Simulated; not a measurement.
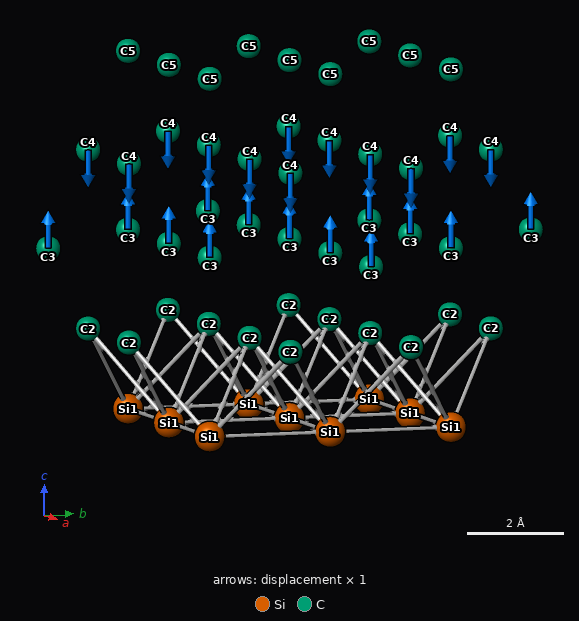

This is a relaxation of crystalline SiC4 (a generated structure, set up in I4/mmm) (coarse preliminary run). The starting structure is drawn; blue arrows show the displacements (the part carried along by the change of the cell is left out), at their true length.

Style: ball-and-stick. Shown: the atoms within 5.8 Å of the atom that moves most (axes of the conventional cell (2 times the calculation's cell)), slightly off an axis. Lengths and directions refer to the drawn axes.

Theory: DFT PBE, scalar-relativistic, plane waves, PAW. Set-up: plane-wave cutoff 420 eV; k-point mesh 8 × 8 × 8; occupations gaussian; smearing width 0.1 eV; no spin polarisation; cell and atoms relaxed; force threshold 0.04 eV/Å; at most 70 steps.

### Which element moves most?

Carbon: up to 0.84 Å, against 0.00 Å for silicon.

### What did the optimiser do to the structure, and how much energy did it gain?

The largest moves relative to the cell, 0.84 Å, are those of C3 and C4. C3 goes along +c. Si stays in place. The drawn cell changes as follows: a = b 2.659 → 2.511 Å (−5.6 %), c 18.801 → 11.530 Å (−38.7 %); the volume changes by −45.3 %. Among the contacts that change: C2–C4 3.760 → 1.437 Å, C3–C4 2.659 → 1.854 Å, Si1–C2 2.659 → 2.131 Å, C2–C2 2.659 → 2.511 Å. New near contacts form: C2–C4 (3.76 → 1.44 Å), C3–C4 (2.66 → 1.85 Å), C3–C5 (3.76 → 1.44 Å). The space group stays I4/mmm (No. 139). The energy falls by 12.486 eV per cell of the calculation in 16 accepted moves (19 points after the start). Largest force component: 0.19 eV/Å at the start, 0.0036 eV/Å at the end. The pressure goes from −25.47 to 0.04 GPa. The line search rejected the trial step at point 12 of the run, counted from 0. At 2 points the geometry stayed and the basis and grid were re-selected for the new cell (energy shift of 10.8 meV per cell of the calculation at most each time).

Cost: the PBE cell relaxation behind this (5 atoms in its input) needed 68 s of wall time on one thread of Intel Xeon at 2.7 GHz, with a peak memory of 0.38 GiB. Launch command: `dft run input.yaml --threads 1 --pin off --max-ram 2560MiB --backend cpu --events-out ev --progress --plain --runs-dir out`. The host was shared, so the time is rough. The program was a development build.
